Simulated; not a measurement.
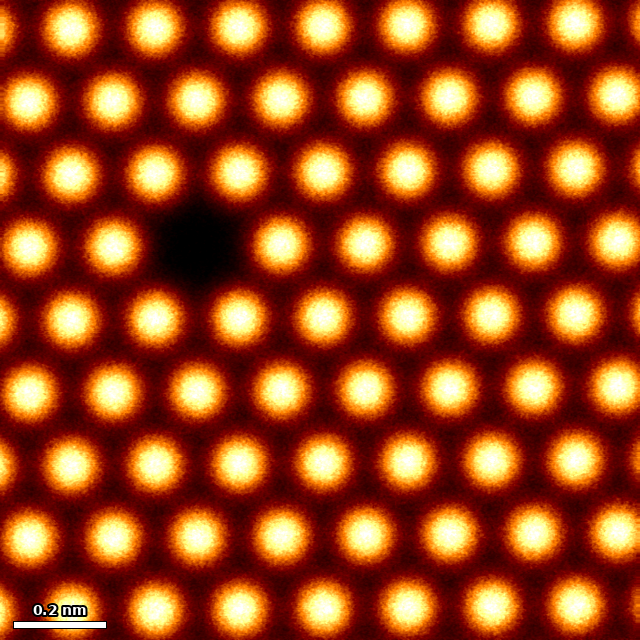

Z-contrast image of Co (Pm-3m, No. 221) along [111]. The image is simulated as a sum over atoms of Z^1.7, blurred by a 0.99 Å probe (no channelling). Shot noise and a slight drift were added.

The sample is 1 repeat (3.9 Å) thick. One point defect was put into the perfect crystal, without relaxing the atoms around it. Brightness is counted from the darkest point of the image. Host structure: coordinates from a relaxation with DFT, r2SCAN, plane waves (500 eV) with PAW, scalar-relativistic; the starting structure was generated, so it need not be a known form of this composition.

Question: Where is the defect (in Å from the left and the top edge), and what does its contrast suggest?

Answer: At about 4 Å from the left and 5 Å from the top. The column has all but vanished there, which points to a vacancy or a much lighter atom. The column holds 1 atom (Co) through the sample, and one Co atom is missing, so its peak vanishes.

Cost: the r2SCAN relaxation behind this took 31 s on one thread of Intel Xeon Platinum 8259CL (Skylake/Cascade Lake). The command was `dft run input.yaml --threads 1 --pin off --max-ram 3584MiB --backend cpu --events-out ev --progress --plain --runs-dir out`. The host was shared with other jobs. The program was a development build.
